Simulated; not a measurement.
## Band-structure calculation of WS2 (part 2 of 2)

The same run, continued: WS2 (R3m, 3 atoms in the cell); DFT, HSE06, plane waves, PAW, no spin polarisation; cutoff 420 eV, 6×6×6 k-mesh, fixed occupations. The structure was built on a prototype by a generator. The geometry comes from this level: r2scan-rvv10 (a point of a series of strains). It belongs to a series of runs on one base structure; here: uniaxial_z strain -2.0%.

Geometry of the input (Å; fractional positions):
```
1.5859  0.9156  6.1127
-1.5859  0.9156  6.1127
0.0000  -1.8312  6.1127
W  -0.0000  -0.0000  -0.0000
S  0.4184  0.4184  0.4184
S  0.2483  0.2483  0.2483
```

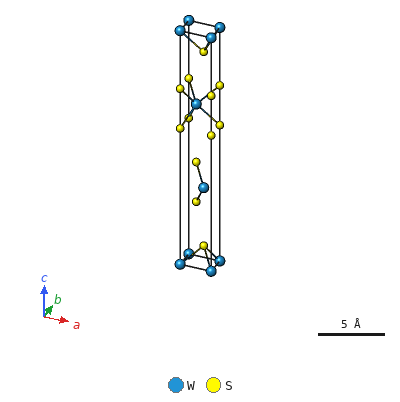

**Figure 1.** The input geometry (ball-and-stick view of the cell 3 times as large as that of the calculation, set on its symmetry axes, seen slightly off an axis).

```
hybrid outer 2: dexx = +2.025e-7 eV, tail = 4.10e-9 eV, Δε = 1.17e-3 eV (about 2.53e-5 eV left of the loop's levels), ΔF = 2.56e-4 eV/Å (tail 4.78e-4)
NSCF: frozen V_eff on 10 k-points
hybrid SCF converged: 2 outer / 11 inner (+5 warm-up), last move |dexx| = 2.02e-7 eV, tail = 4.10e-9 eV
Stability not checked: this state was not tested for a lower state beside it, because the functional holds exact exchange (a hybrid, or Hartree-Fock), whose exchange loop this test does not read (fock_operator; see scf.lower_state_search)
Free energy (F): -12193.418184 eV
Frozen-core exchange: fock
Harris-Foulkes:  -12193.418184 eV  (|F-HF|=2.91e-11)
Internal energy: -12193.418184 eV  (E = F + TS)
E sigma→0 (E₀):  -12193.418184 eV
Fermi energy:    11.506398 eV
--- Per-component energies (eV) ---
  E_band       = -231.037534
  E_kinetic    = 664.705757
  E_local      = -1722.695555  (includes V_loc(G=0)·N_el)
  E_nonlocal   = 57.987598
  E_hartree    = 680.548300
  E_xc         = -369.121253
  E_vxc        = -331.162960  (∫ρ·V_xc dr)
  E_exx        = -63.356588  (= α·E_x^exact, valence–valence)
  E_paw        = -9793.761149  (= ΣΔE_a)
  E_vpaw       = -134.255815  (= ΣTr[D̂ρ^β])
  E_aug_tail   = -0.000060  (compensation charges beyond the density's cutoff)
  E_ewald      = -1644.615699
  E_core_change = -3.109535  (= ΣΔE_core)
  E_smearing   = -0.000000  (= −TS)
  E_closure    = -0.000000  (closes the sum)
  Σ components = -12193.418184   (vs F -12193.418184, Δ=0.00e0)
--- Forces (eV/Å), atoms counted from 1 ---
  atom   1  W      0.00000000     0.00000000     0.00448469
  atom   2  S      0.00000000     0.00000000    -0.28200851
  atom   3  S      0.00000000    -0.00000000     0.27769539
  max |Σ_I F_I| component: 1.72e-4 eV/Å
--- Stress (GPa, compression-positive) ---
       -1.356171       0.000000       0.000000
        0.000000      -1.356171      -0.000000
        0.000000      -0.000000       0.690904
  P = ⅓ Tr σ = -0.6738 GPa (-6.738 kbar)
--- Band table (eV; the first three rows and the last of 32) ---
  k-point 0: bands = ["-67.0760", "-29.9795", "-29.7659", "-29.7659", "-5.9422", "-3.7155", "2.8556", "7.3835", "7.3835", "8.8056", "8.8056", "9.6952", "10.1519", "14.2875", "14.2875", "14.5949", "14.5949"]
  k-point 1: bands = ["-67.0703", "-29.9594", "-29.8771", "-29.7916", "-5.4412", "-3.5817", "3.4604", "6.2908", "7.4683", "7.8676", "8.1173", "9.6434", "10.0823", "13.5622", "14.2368", "14.5017", "15.0637"]
  k-point 2: bands = ["-67.0587", "-30.0940", "-29.9190", "-29.8427", "-4.2550", "-3.2716", "3.9425", "5.2011", "5.8129", "7.1217", "8.8169", "8.8330", "9.2798", "13.7401", "14.0571", "15.5394", "15.9325"]
  k-point 31: bands = ["-67.0760", "-29.9796", "-29.7660", "-29.7660", "-5.6766", "-4.2236", "4.0649", "7.1036", "7.3611", "7.3611", "8.8523", "8.8523", "11.5064", "14.3721", "14.3721", "14.4476", "14.4476"]
```

File bands.tsv:
```
# k_distance	band_0	band_1	band_2	band_3	band_4	band_5	band_6	band_7	band_8	band_9	band_10	band_11	band_12	band_13	band_14	band_15	band_16
# fermi_ev = 11.506398
# lock_threshold_ev = 1e-6
# [0, 0, 0] at k_distance = 0.000000
# [-0.5, -0.5, -0.5] at k_distance = 0.513943
# [-0.5, -0.1810319735, -0.8189680265] at k_distance = 1.777675
# [-0.1810319735, 0.1810319735, -0.5] at k_distance = 2.134203
# [0, 0, -0.5] at k_distance = 2.851441
# [0, 0.3405159867, -0.3405159867] at k_distance = 3.547843
# [-0.3405159867, 0, -0.6594840133] at k_distance = 3.893999
# [-0.5, 0, -0.5] at k_distance = 4.525865
# [-0.1629287761, 0.1629287761, -0.5] at k_distance = 5.215338
# [0, 0.177083, -0.177083] at k_distance = 5.850656
# levels_relative_to = fermi_ev
# free_energy_ev = -12193.418184
# largest_residual_norms_ev = 7.219e-4 1.346e-4 1.088e-4 1.089e-4 2.318e-4 3.737e-4 8.566e-4 9.083e-4 9.144e-4 8.321e-4 8.302e-4 7.836e-4 8.358e-4 1.788e-3 2.270e-3 1.890e-3 2.149e-3
0.000000	-78.582432	-41.485864	-41.272298	-41.272298	-17.448608	-15.221908	-8.650838	-4.122938	-4.122938	-2.700807	-2.700807	-1.811149	-1.354546	2.781118	2.781118	3.088534	3.088534
0.513943	-78.582437	-41.486025	-41.272357	-41.272357	-17.182963	-15.729991	-7.441545	-4.402787	-4.145316	-4.145316	-2.654144	-2.654144	0.000000	2.865653	2.865653	2.941211	2.941211
1.777675	-78.556515	-41.596575	-41.551085	-41.395419	-14.581819	-14.499129	-7.361735	-6.962811	-5.898519	-5.356459	-4.660283	-3.535407	-0.811264	1.577143	3.252492	4.233448	5.718218
2.134203	-78.556515	-41.596575	-41.551085	-41.395419	-14.581819	-14.499129	-7.361735	-6.962811	-5.898519	-5.356459	-4.660283	-3.535407	-0.811264	1.577143	3.252492	4.233448	5.718218
2.851441	-78.559318	-41.706392	-41.405000	-41.374394	-14.994706	-14.601908	-8.270444	-6.635168	-6.051224	-4.780160	-3.006338	-2.245452	-2.023617	2.830515	3.174011	4.324265	4.630570
3.547843	-78.556457	-41.590672	-41.558287	-41.395205	-14.580297	-14.489087	-7.371684	-6.948827	-5.945694	-5.364418	-4.584316	-3.583479	-0.788472	1.541503	3.258959	4.190739	5.762680
3.893999	-78.556457	-41.590672	-41.558287	-41.395205	-14.580297	-14.489087	-7.371684	-6.948827	-5.945694	-5.364418	-4.584316	-3.583479	-0.788472	1.541503	3.258959	4.190739	5.762680
4.525865	-78.559322	-41.706469	-41.404936	-41.374367	-14.887198	-14.729684	-8.126350	-6.814894	-5.691264	-4.678459	-3.682892	-2.471625	-1.861301	2.774452	3.329562	3.863668	5.220129
5.215338	-78.556446	-41.588513	-41.560757	-41.395177	-14.586889	-14.479393	-7.375437	-6.960254	-5.984469	-5.322390	-4.551468	-3.589611	-0.792284	1.536481	3.220784	4.164201	5.703920
5.850656	-78.566715	-41.545293	-41.431061	-41.368236	-15.965889	-14.795371	-7.283078	-6.186721	-5.482831	-4.526953	-3.522801	-2.267087	-1.800818	1.492930	2.768061	3.356853	4.896247
```

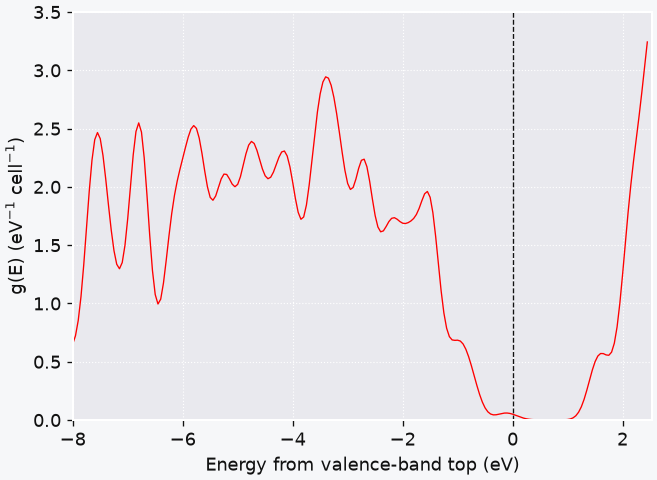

**Figure 2.** Density of states (the curve is built from the levels of the k mesh with Gaussians 0.4 eV wide, which also blur the band edges), with energies from the valence-band top. There is a gap of 1.51 eV on the k-point mesh. Small ripples come from the finite k-point mesh.

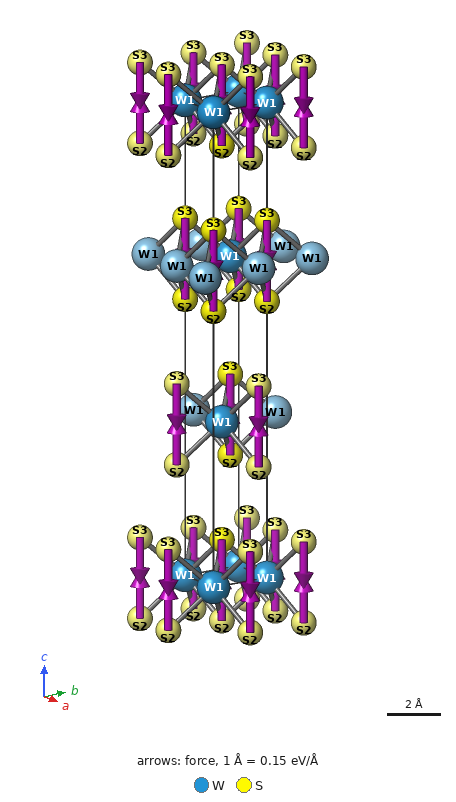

**Figure 3.** Forces on the atoms as pink arrows (ball-and-stick view of the cell 3 times as large as that of the calculation, set on its symmetry axes, seen slightly off an axis; neighbours outside the cell are drawn fainter; atoms are numbered from 1 in the order of the input); the smallest are left out. The largest act on S2, S3 (0.28 eV/Å). The geometry is not a stationary point of this energy.

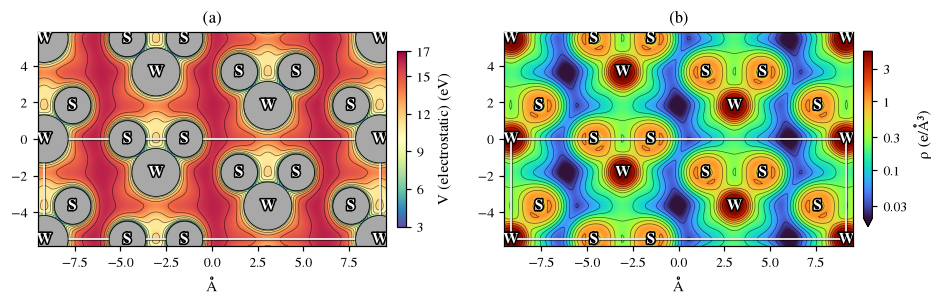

**Figure 4.** (a) electrostatic potential (local pseudopotential plus Hartree) felt by an electron; (b) valence charge density (pseudo) on the (110) plane of the conventional cell. Grey discs, where drawn, cover atomic cores. Atoms in the plane: W and S. W–S (2.40 Å): ρ at the midpoint is about 0.64 e/Å³. Away from the nuclei the density in this plane falls to 0.01 e/Å³ at its lowest. Outside the cores the potential energy rises away from the atoms and is highest about 2.3 Å from the nearest atoms; outside the discs it spans about 12 eV, and its zero is arbitrary. In a PAW calculation such maps are meaningful between the atoms, not at the nuclei.

Key numbers:

```csv
quantity,value
outcome,converged
space group (tolerance 0.01 Å),R3m (160)
electrons treated,26
free energy,−12193.4182 eV
Fermi energy,11.506 eV
gap on the k-point mesh,1.51 eV
pressure,−0.67 GPa
largest force (length of the vector),0.282 eV/Å
hardware,"4 threads of AMD EPYC (Zen 3), 189 GiB of memory available, shared host"
wall time,3.3 min (CPU time 11 min)
peak memory,1.9 GiB
```

Remarks:

Warnings of the run: the exchange loop's threshold is looser than advised for the stress; the SCF threshold is looser than advised for the printed stress. Spin–orbit coupling is left out, which matters for W.
